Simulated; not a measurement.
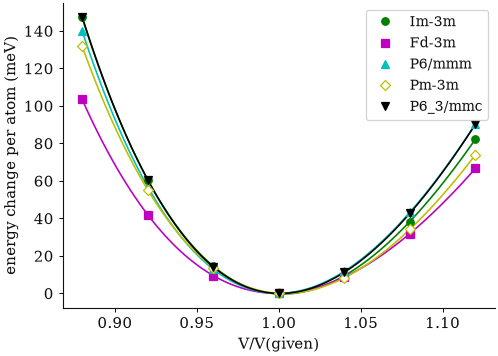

The figure shows the energy change per atom against V/V(given), with one curve for each structure, for Ni. Each energy curve has its own zero, so the curves don't rank the structures.

Calculation: plane-wave DFT, scalar-relativistic PAW made under PBE with cores redone for the functional, no dispersion; the given relaxed cell is scaled uniformly, energy at zero smearing counts from the unscaled cell, pressure at the given Fermi-Dirac smearing is positive in compression. Level: LDA, spin-polarised.

wave cutoff 420 eV; smearing width 0.05 eV.

Settings that differ: Im-3m: k mesh 19×19×19; Fd-3m: k mesh 12×12×12; P6/mmm: k mesh 11×11×15; Pm-3m: k mesh 14×14×14; P6_3/mmc: k mesh 17×17×9; V(given) differs: Im-3m 10.04 Å³/atom, Fd-3m 15.07 Å³/atom, P6/mmm 10.23 Å³/atom, Pm-3m 11.50 Å³/atom, P6_3/mmc 10.05 Å³/atom.

Keep in mind: search for a lower magnetic state is off (Fd-3m, P6/mmm, Pm-3m, P6_3/mmc).

Cost: 35 timed runs behind this (inputs of 2 to 3 atoms) needed 3.2 to 89 s of wall time each (median 4.1 s), on 2 threads of Arm Neoverse V1 (where recorded). Some hosts were shared, and the program was a development build.
